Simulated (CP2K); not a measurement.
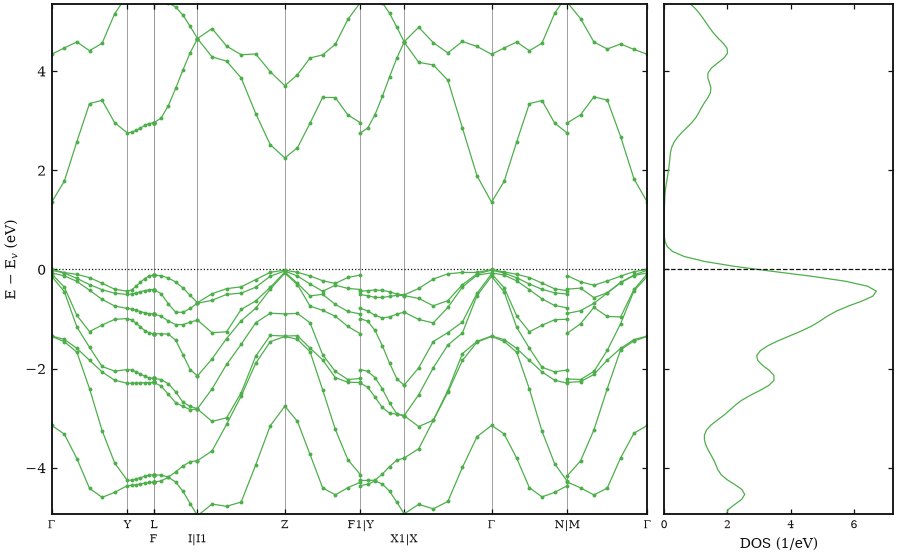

Band structure and density of states. Energies are counted from the top of the valence band. The DOS curve is built from the levels of the k mesh with Gaussians 0.55 eV wide, which also blur the band edges; ripples of that width can come from the mesh.

System: Ga$_{2}$O$_{3}$, space group C2/m (No. 12), close to P-3m1, 5 atoms in the primitive cell.

```xyz
5
Lattice="3.0985 0.0000 0.0000 1.5479 2.6842 0.0000 -0.0192 -0.0111 7.6881" Properties=species:S:1:pos:R:3 pbc="T T T"
Ga    3.0925    1.7865    2.3862
Ga    1.5348    0.8866    5.3019
O    -0.0096   -0.0055    3.8440
O     3.0890    1.7844    6.3323
O     1.5383    0.8887    1.3558
```

Method: vdW-DF2, POTENTIAL_UZH Ga GTH-PBE-q13, O GTH-PBE-q6; DZVP-MOLOPT-PBE-GTH basis, no spin polarisation, no spin-orbit coupling, 10×10×4 k mesh (CP2K).

Metal, semiconductor or insulator, and what is the gap?

Answer. The material is gapped. The gap along this path is 1.36 eV and direct: both edges lie at Γ. At Z the top valence band lies only 0.02 eV lower.

What are the direct gaps at Y, Γ and F?

Answer. The direct gaps are 3.19 eV at Y, 1.36 eV at Γ and 3.07 eV at F.

Where is the tallest peak of the filled states in the window?

Answer. Within the window shown, the tallest peak of the filled states lies 0.4 eV under the valence-band top, at about 6.7 states per eV and cell.

How many bands meet at the valence-band top?

Answer. The top valence level at Γ is a single band, not degenerate (spin aside). The next level lies only 0.02 eV lower.

How much do the top valence band and the lowest conduction band disperse along the path?

Answer. The top valence band spans 0.7 eV and the lowest conduction band 3.3 eV.

The potentials were made for another functional. The basis of atomic orbitals isn't converged, which shifts gaps and empty levels. LDA, GGA and most meta-GGA functionals understate gaps. The cell is at −10 GPa in this functional. The cell was invented and not relaxed, so its bond lengths can be off. In reduced coordinates of the cell that was run, Y is (−0.5, −0.5, 0), F is (−0.5, −0.5, 0.496), L is (−0.5, −0.5, 0.5), I is (−0.667, −0.333, 0.5), I1 is (−0.333, 0.333, 0.5), Z is (0, 0, 0.5), F1 is (−0.5, −0.5, 0.504), X1 is (−0.667, −0.333, 0), X is (−0.333, 0.333, 0), N is (−0.5, 0, 0) and M is (−0.5, 0, 0.5).

Run time: the vdW-DF2 band structure behind this (5 atoms in its input) took 1.9 min on one thread of Arm Neoverse V1. The command was `OMP_NUM_THREADS=1 cp2k.psmp -i ga2o3_bands.inp -o ga2o3_bands.out`. The host was shared, so the time is rough.
